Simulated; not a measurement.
## TlPF6: field-gradient calculation (part 1 of 2)

The run: field-gradient calculation of TlPF6 (32 atoms in the cell). Method and program: DFT, PBE, plane-wave PAW, default files, scalar-relativistic, no spin polarisation.

It belongs to a series of runs on one base structure; here: z stretched by +3 %. Figures and captions count atoms from 1; the log counts them from 0 in places.

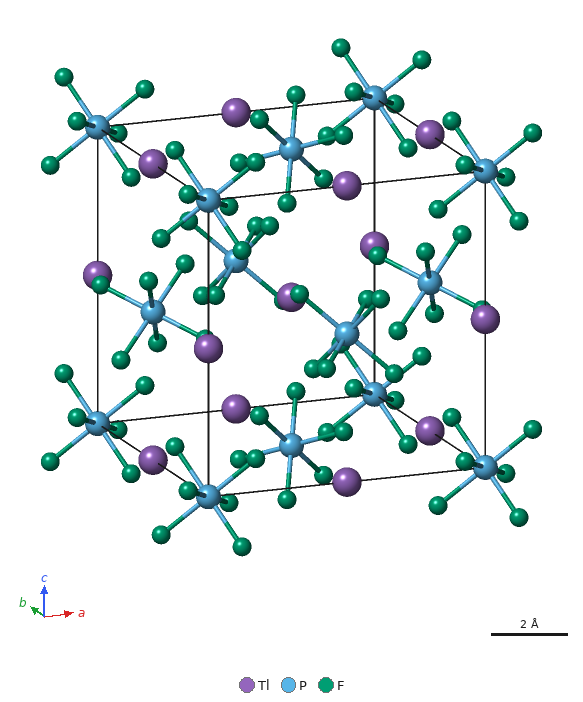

Figure 1. The input geometry (ball-and-stick view of the cell of the calculation, seen slightly off an axis).

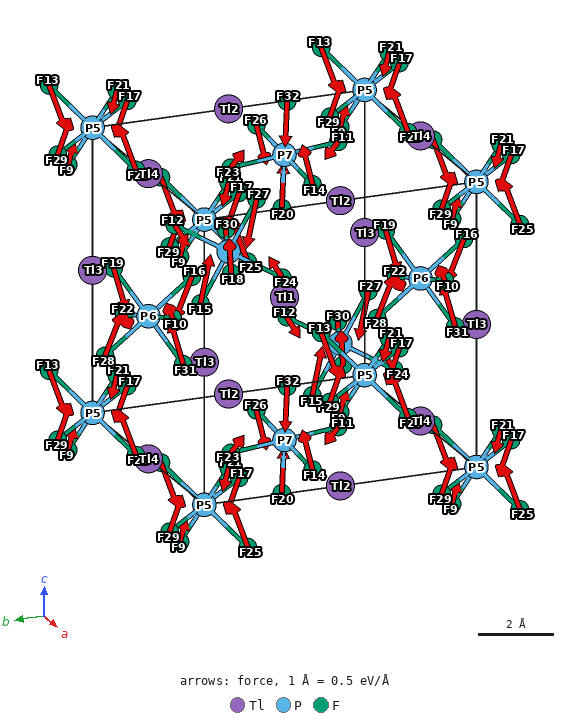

Figure 2. Forces on the atoms as red arrows (ball-and-stick view of the cell of the calculation, seen at an oblique angle; atoms are numbered from 1 in the order of the input). The largest act on F13, F14, F15, F16, F25, F26 and 2 more (0.69 eV/Å); F17, F18, F19, F20, F29, F30 and 2 more (0.63 eV/Å); F9, F10, F11, F12, F21, F22 and 2 more (0.35 eV/Å). The geometry is not a stationary point of this energy.

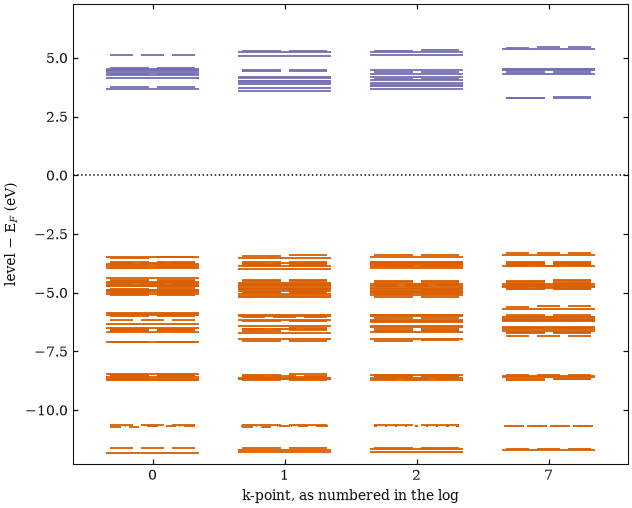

Figure 3. Kohn–Sham levels near the Fermi level (dotted) at the few k-points that the log prints; levels within 0.02 eV of each other stand side by side. Among these points the highest filled and lowest empty levels are 6.58 eV apart, which is the gap on the mesh.

The input and output of the run follow.

## The input
```yaml
crystal:
  lattice:
    - [7.94, 0.0, 0.0]
    - [0.0, 7.94, 0.0]
    - [0.0, 0.0, 8.1782]
  atoms:
    - { symbol: Tl, position: [0.5, 0.5, 0.5] }
    - { symbol: Tl, position: [0.0, 0.5, 0.0] }
    - { symbol: Tl, position: [0.0, 0.0, 0.5] }
    - { symbol: Tl, position: [0.5, 0.0, 0.0] }
    - { symbol: P, position: [0.0, 0.0, 0.0] }
    - { symbol: P, position: [0.5, 0.0, 0.5] }
    - { symbol: P, position: [0.5, 0.5, 0.0] }
    - { symbol: P, position: [0.0, 0.5, 0.5] }
    - { symbol: F, position: [0.1313076258, 0.1433891794, 0.9313077443] }
    - { symbol: F, position: [0.3686923742, 0.8566108206, 0.4313077443] }
    - { symbol: F, position: [0.6313076258, 0.3566108206, 0.0686922557] }
    - { symbol: F, position: [0.8686923742, 0.6433891794, 0.5686922557] }
    - { symbol: F, position: [0.9313077443, 0.1313076258, 0.1433891794] }
    - { symbol: F, position: [0.4313077443, 0.3686923742, 0.8566108206] }
    - { symbol: F, position: [0.0686922557, 0.6313076258, 0.3566108206] }
    - { symbol: F, position: [0.5686922557, 0.8686923742, 0.6433891794] }
    - { symbol: F, position: [0.1433891794, 0.9313077443, 0.1313076258] }
    - { symbol: F, position: [0.8566108206, 0.4313077443, 0.3686923742] }
    - { symbol: F, position: [0.3566108206, 0.0686922557, 0.6313076258] }
    - { symbol: F, position: [0.6433891794, 0.5686922557, 0.8686923742] }
    - { symbol: F, position: [0.8686923742, 0.8566108206, 0.0686922557] }
    - { symbol: F, position: [0.6313076258, 0.1433891794, 0.5686922557] }
    - { symbol: F, position: [0.3686923742, 0.6433891794, 0.9313077443] }
    - { symbol: F, position: [0.1313076258, 0.3566108206, 0.4313077443] }
    - { symbol: F, position: [0.0686922557, 0.8686923742, 0.8566108206] }
    - { symbol: F, position: [0.5686922557, 0.6313076258, 0.1433891794] }
    - { symbol: F, position: [0.9313077443, 0.3686923742, 0.6433891794] }
    - { symbol: F, position: [0.4313077443, 0.1313076258, 0.3566108206] }
    - { symbol: F, position: [0.8566108206, 0.0686922557, 0.8686923742] }
    - { symbol: F, position: [0.1433891794, 0.5686922557, 0.6313076258] }
    - { symbol: F, position: [0.6433891794, 0.9313077443, 0.3686923742] }
    - { symbol: F, position: [0.3566108206, 0.4313077443, 0.1313076258] }
kpoints:
  mp_grid: { grid: [3, 3, 3] }
scf:
  occupations: { method: fermi_dirac, width: 0.02 }
hamiltonian:
  xc: pbe
  pseudopotentials: { kind: paw }
output:
  forces: true
  stress: true
  populations: true
  efg: { contact_densities: true }
```

Launched with:
```bash
dft run input.yaml --threads 1 --pin off --max-ram 3072MiB --backend cpu --events-out ev --progress --plain --runs-dir out
```

## What the program printed
```
Tl: output.efg is read without spin–orbit coupling, which moves field gradients at and beside such atoms by some per cent and up to a factor of two; PAW files take it under magnetization.noncollinear and magnetization.spin_orbit
Engine: dft, aarch64-unknown-linux-gnu
Pseudopotentials: kind: paw
Pseudopotential: Tl, paw, valence charge 13, recommended cutoff 420 eV (normal), Tl.paw
Pseudopotential: P, paw, valence charge 5, recommended cutoff 420 eV (normal), P.paw
Pseudopotential: F, paw, valence charge 7, recommended cutoff 420 eV (normal), F.paw
Functional definition: PBE
  parameter kappa = 0.804
  parameter beta = 0.06672455060314922
  exchange = pbe_x(kappa = kappa, mu = beta*pi^2/3)
  correlation = pbe_c(beta = beta)
Crystal: 32 atoms, lattice volume = 515.583 Å³
Basis set: ecut = 420 eV, 10011 PW (Γ), exchange–correlation on 108×108×120 points (8 copies of the dense FFT grid, shifted against one another)
Bands: 152, of which v1, the nominal top of the filled ones, is band 120 counted from 1 (119 counted from 0)
Symmetry: 8 space group operations
Space group: Pbca (ITA 61), of the structure as read, at distance tolerance 8.0e-5 Å
k-points: 8 of 27
Non-local potential: Tl, projectors of the file, l = 0: 2, l = 1: 2, l = 2: 2, l = 3: 1
Non-local potential: P, projectors of the file, l = 0: 2, l = 1: 2, l = 2: 2
Non-local potential: F, projectors of the file, l = 0: 2, l = 1: 2, l = 2: 1
PAW form: soft (Blöchl's): semilocal exchange-correlation on the pseudo side does not see the compensation charge
PAW one-centre angular grid: Tl, 590 points (default); XC on 64 Gauss nodes
PAW one-centre angular grid: P, 110 points (default); XC on 64 Gauss nodes
PAW one-centre angular grid: F, 110 points (default); XC on 64 Gauss nodes
Initial density: superposition of atomic densities (neutral atoms: chi_scale 0, normalization atom), corrected by the library's trained network
Initial wavefunctions: pseudopotential atomic-orbital guess
Functional: x = pbe(κ = 0.804, μ = 0.2195149727645171), c = pbe(β = 0.06672455060314922)
SCF iter   1: F=—  HF=-68213.214545 eV  |F-HF|=—  |Δ(HF+E_count)|=         —  Δρ=2.41e-3  dr2=3.72e-2  ethr=1.77e-3  ⟨swp⟩=6.9  Hψ=5361  notcnv=0  defer=80
preconditioner: auto → Resta (q_TF=auto, 2.402 Å⁻¹)  ε∞=3.1  [insulator: Δε(μ)=6.580 eV  Ē_g=17.341 eV  σ=0.020 eV  W_gap=1.00  n_scr=122 (ndim 8)  ℏωp=25.3 eV  f_vac=0.207  D(μ)=0.00/eV (n_scr^D=0)  ε∞_Penn≈3.1]
SCF iter   2: F=—  HF=-68213.217661 eV  |F-HF|=—  |Δ(HF+E_count)|=   3.12e-3  Δρ=1.15e-3  dr2=6.46e-3  ethr=1.55e-5  ⟨swp⟩=2.8  Hψ=2467  notcnv=0  defer=212
SCF iter   3: F=—  HF=-68213.217370 eV  |F-HF|=—  |Δ(HF+E_count)|=   2.90e-4  Δρ=3.48e-4  dr2=7.87e-4  ethr=2.69e-6  ⟨swp⟩=2.6  Hψ=1604  notcnv=0  defer=212
SCF iter   4: F=—  HF=-68213.217311 eV  |F-HF|=—  |Δ(HF+E_count)|=   5.96e-5  Δρ=2.40e-4  dr2=1.96e-4  ethr=3.28e-7  ⟨swp⟩=2.1  Hψ=1785  notcnv=0  defer=212
SCF iter   5: F=—  HF=-68213.217269 eV  |F-HF|=—  |Δ(HF+E_count)|=   4.21e-5  Δρ=6.23e-5  dr2=1.31e-5  ethr=8.18e-8  ⟨swp⟩=2.0  Hψ=1922  notcnv=0  defer=212
SCF iter   6: F=—  HF=-68213.218397 eV  |F-HF|=—  |Δ(HF+E_count)|=   1.13e-3  Δρ=3.34e-5  dr2=3.38e-6  ethr=5.48e-9  ⟨swp⟩=3.0  Hψ=2053  notcnv=0  defer=212
SCF iter   7: F=—  HF=-68213.218397 eV  |F-HF|=—  |Δ(HF+E_count)|=   5.92e-7  Δρ=6.90e-6  dr2=1.29e-7  ethr=1.41e-9  ⟨swp⟩=2.0  Hψ=1932  notcnv=0  defer=212
SCF iter   8: F=-68213.218397 eV  HF=-68213.218397 eV  |F-HF|=3.17e-9  |Δ(HF+E_count)|=   1.08e-7  Δρ=2.08e-6  dr2=1.53e-8  ethr=4.17e-11  ⟨swp⟩=15.1  Hψ=6152  notcnv=0
SCF 1 converged in 8 iterations: F = -68213.218397 eV  dr2 = 1.53e-8
  greatest PAW one-centre occupation: 0.968 electrons in one spin orbital (limit 2), on the Tl atom at site 2 (counted from 0), in its partial waves of l = 2
SCF converged after 8 iterations
Free energy (F): -68213.218397 eV
Harris-Foulkes:  -68213.218397 eV  (|F-HF|=3.17e-9)
Internal energy: -68213.218397 eV  (E = F + TS)
E sigma→0 (E₀):  -68213.218397 eV
Fermi energy:    3.670455 eV
--- Per-component energies (eV) ---
  E_band       = -1646.853869
  E_kinetic    = 6602.394423
  E_local      = -22018.023635  (includes V_loc(G=0)·N_el)
  E_nonlocal   = 3139.818405
  E_hartree    = 8293.889141
  E_xc         = -3090.121787
  E_vxc        = -3272.926930  (∫ρ·V_xc dr)
  E_paw        = -47731.570135  (= ΣΔE_a)
  E_vpaw       = -2685.932553  (= ΣTr[D̂ρ^β])
  E_aug_tail   = 0.049669  (compensation charges beyond the density's cutoff)
  E_ewald      = -13409.654478
  E_smearing   = -0.000000  (= −TS)
  E_closure    = 0.000000  (closes the sum)
  Σ components = -68213.218397   (vs F -68213.218397, Δ=0.00e0)
--- Forces (eV/Å), atoms counted from 1 ---
  atom   1  Tl     0.00000000    -0.00000000     0.00000000
  atom   2  Tl     0.00000000    -0.00000000     0.00000000
  atom   3  Tl     0.00000000     0.00000000     0.00000000
  atom   4  Tl     0.00000000     0.00000000     0.00000000
  atom   5  P      0.00000000    -0.00000000     0.00000000
  atom   6  P      0.00000000    -0.00000000     0.00000000
  atom   7  P      0.00000000     0.00000000     0.00000000
  atom   8  P      0.00000000     0.00000000     0.00000000
  atom   9  F     -0.13292147    -0.14839603     0.28763775
  atom  10  F      0.13292147     0.14839603     0.28763775
  atom  11  F     -0.13292147     0.14839603    -0.28763775
  atom  12  F      0.13292147    -0.14839603    -0.28763775
  atom  13  F      0.12468165    -0.20225081    -0.64773864
  atom  14  F      0.12468165     0.20225081     0.64773864
  atom  15  F     -0.12468165    -0.20225081     0.64773864
  atom  16  F     -0.12468165     0.20225081    -0.64773864
  atom  17  F     -0.19395181     0.10979077    -0.58499126
  atom  18  F      0.19395181     0.10979077     0.58499126
  atom  19  F      0.19395181    -0.10979077    -0.58499126
  atom  20  F     -0.19395181    -0.10979077     0.58499126
  atom  21  F      0.13292147     0.14839603    -0.28763775
  atom  22  F     -0.13292147    -0.14839603    -0.28763775
  atom  23  F      0.13292147    -0.14839603     0.28763775
  atom  24  F     -0.13292147     0.14839603     0.28763775
  atom  25  F     -0.12468165     0.20225081     0.64773864
  atom  26  F     -0.12468165    -0.20225081    -0.64773864
  atom  27  F      0.12468165     0.20225081    -0.64773864
  atom  28  F      0.12468165    -0.20225081     0.64773864
  atom  29  F      0.19395181    -0.10979077     0.58499126
  atom  30  F     -0.19395181    -0.10979077    -0.58499126
  atom  31  F     -0.19395181     0.10979077     0.58499126
  atom  32  F      0.19395181     0.10979077    -0.58499126
  max |Σ_I F_I| component: 3.33e-16 eV/Å
--- Stress (GPa, compression-positive) ---
       -0.301353       0.000000       0.000000
        0.000000      -0.304376       0.000000
        0.000000       0.000000      -3.508779
  P = ⅓ Tr σ = -1.3715 GPa (-13.715 kbar)
--- PAW observables at the nuclei: V_zz in 10²¹ V/m², potentials from the cell's mean, atoms counted from 1 ---
  atom   1  Tl V_zz =    +1.056378   η = 0.9378   by run symmetry: allowed
            electrostatic potential = -17125.976107 V   contact ρ = 15284127.381731 e/Å³
  atom   2  Tl V_zz =    +1.056378   η = 0.9378   by run symmetry: allowed
            electrostatic potential = -17125.976107 V   contact ρ = 15284127.381731 e/Å³
  atom   3  Tl V_zz =    +1.056378   η = 0.9378   by run symmetry: allowed
            electrostatic potential = -17125.976107 V   contact ρ = 15284127.381731 e/Å³
  atom   4  Tl V_zz =    +1.056378   η = 0.9378   by run symmetry: allowed
            electrostatic potential = -17125.976107 V   contact ρ = 15284127.381731 e/Å³
  atom   5  P  V_zz =    -0.335862   η = 0.8730   by run symmetry: allowed
            electrostatic potential = -1483.971117 V   contact ρ = 16005.431156 e/Å³
  atom   6  P  V_zz =    -0.335862   η = 0.8730   by run symmetry: allowed
            electrostatic potential = -1483.971117 V   contact ρ = 16005.431156 e/Å³
  atom   7  P  V_zz =    -0.335862   η = 0.8730   by run symmetry: allowed
            electrostatic potential = -1483.971117 V   contact ρ = 16005.431156 e/Å³
  atom   8  P  V_zz =    -0.335862   η = 0.8730   by run symmetry: allowed
            electrostatic potential = -1483.971117 V   contact ρ = 16005.431156 e/Å³
  atom   9  F  V_zz =   +19.219350   η = 0.0898   by run symmetry: allowed
            electrostatic potential = -734.632421 V   contact ρ = 3128.597698 e/Å³
  atom  10  F  V_zz =   +19.219350   η = 0.0898   by run symmetry: allowed
            electrostatic potential = -734.632421 V   contact ρ = 3128.597698 e/Å³
  atom  11  F  V_zz =   +19.219350   η = 0.0898   by run symmetry: allowed
            electrostatic potential = -734.632421 V   contact ρ = 3128.597698 e/Å³
  atom  12  F  V_zz =   +19.219350   η = 0.0898   by run symmetry: allowed
            electrostatic potential = -734.632421 V   contact ρ = 3128.597698 e/Å³
  atom  13  F  V_zz =   +19.437577   η = 0.0637   by run symmetry: allowed
            electrostatic potential = -734.758883 V   contact ρ = 3128.640926 e/Å³
  atom  14  F  V_zz =   +19.437577   η = 0.0637   by run symmetry: allowed
            electrostatic potential = -734.758883 V   contact ρ = 3128.640926 e/Å³
  atom  15  F  V_zz =   +19.437577   η = 0.0637   by run symmetry: allowed
            electrostatic potential = -734.758883 V   contact ρ = 3128.640926 e/Å³
  atom  16  F  V_zz =   +19.437577   η = 0.0637   by run symmetry: allowed
            electrostatic potential = -734.758883 V   contact ρ = 3128.640926 e/Å³
  atom  17  F  V_zz =   +19.385704   η = 0.0652   by run symmetry: allowed
            electrostatic potential = -734.730708 V   contact ρ = 3128.631924 e/Å³
  atom  18  F  V_zz =   +19.385704   η = 0.0652   by run symmetry: allowed
            electrostatic potential = -734.730708 V   contact ρ = 3128.631924 e/Å³
  atom  19  F  V_zz =   +19.385704   η = 0.0652   by run symmetry: allowed
            electrostatic potential = -734.730708 V   contact ρ = 3128.631924 e/Å³
  atom  20  F  V_zz =   +19.385704   η = 0.0652   by run symmetry: allowed
            electrostatic potential = -734.730708 V   contact ρ = 3128.631924 e/Å³
  atom  21  F  V_zz =   +19.219350   η = 0.0898   by run symmetry: allowed
            electrostatic potential = -734.632421 V   contact ρ = 3128.597698 e/Å³
  atom  22  F  V_zz =   +19.219350   η = 0.0898   by run symmetry: allowed
            electrostatic potential = -734.632421 V   contact ρ = 3128.597698 e/Å³
  atom  23  F  V_zz =   +19.219350   η = 0.0898   by run symmetry: allowed
```

The run behind this (32 atoms in its input) took 86 s of wall time on one thread of Arm Neoverse V2. The host was shared with other jobs. The program was a development build.
